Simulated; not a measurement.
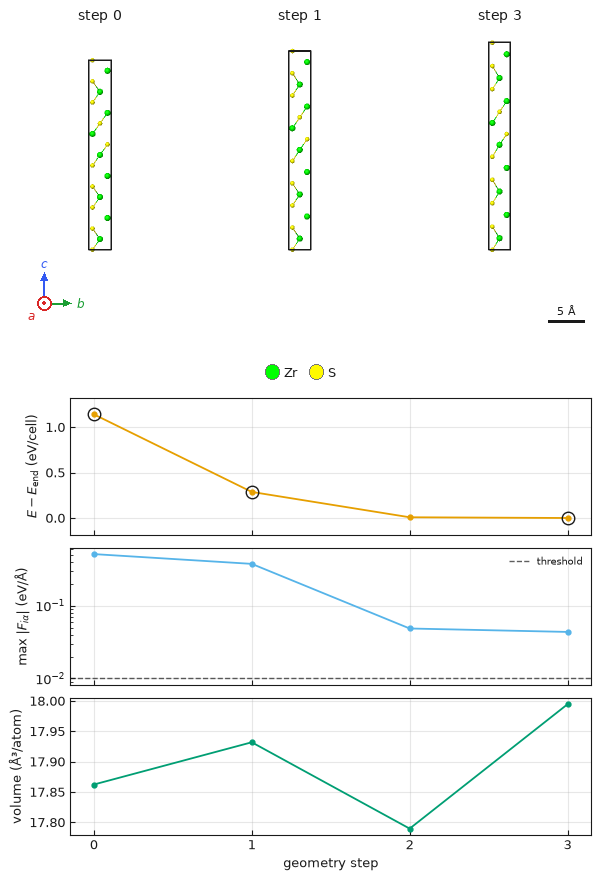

Frames of a relaxation of a crystal of ZrS (a generated structure, set up in P-3m1), marked on the history of the run. The picture is a ball-and-stick view of the cell of the calculation (origin shifted), seen along the a axis.

Case: stacking ABABABABC.

Method: DFT PBE, scalar-relativistic, plane waves, PAW. (plane-wave cutoff 420 eV; k-point mesh 12 × 12 × 2; occupations gaussian; smearing width 0.1 eV; no spin polarisation; cell and atoms relaxed; force threshold 0.01 eV/Å; at most 45 steps)

Q: Describe the path.

A: The run was cut off at its time limit before it had confirmed the relaxation, so the last structure need not be the relaxed one. The largest moves relative to the cell, 0.17 Å, are those of Zr atoms. Largest moves by element: Zr 0.17 Å, S 0.11 Å. The volume changes by +0.7 %, with a = b 3.708 → 3.557 Å (−4.1 %), c 27.004 → 29.560 Å (+9.5 %). Among the contacts that change: S–Zr 2.614 → 2.666 Å, S–Zr 2.614 → 2.564 Å, S–Zr 2.614 → 2.639 Å, S–Zr 2.614 → 2.590 Å. Bond angles that change, for instance: S–Zr–S 70.0° → 78.1°, S–Zr–S 70.0° → 77.5°, S–Zr–S 90.3° → 83.5°. The space group stays P-3m1 (No. 164). The energy falls by 1.141 eV per cell of the calculation in 3 geometry steps. The largest force component goes from 0.51 to 0.044 eV/Å. Pressure: 0.76 GPa at the start and −0.44 GPa at the end. From step 0 to 1: Zr atoms move most (0.06 Å), volume +0.4 %, energy −0.854 eV per cell of the calculation. From step 1 to 3: Zr atoms move most (0.11 Å), volume +0.3 %, energy −0.287 eV per cell of the calculation.

Timing: the PBE cell relaxation behind this (18 atoms in its input) was stopped at its time limit after 11 min of wall time on one thread of Intel Xeon at 2.5 GHz (Skylake/Cascade Lake), with a peak memory of 1.1 GiB. The command was `dft run input.yaml --threads 1 --pin off --max-ram 2560MiB --backend cpu --events-out ev --progress --plain --runs-dir out`. The host was shared with other jobs. The program was a development build.
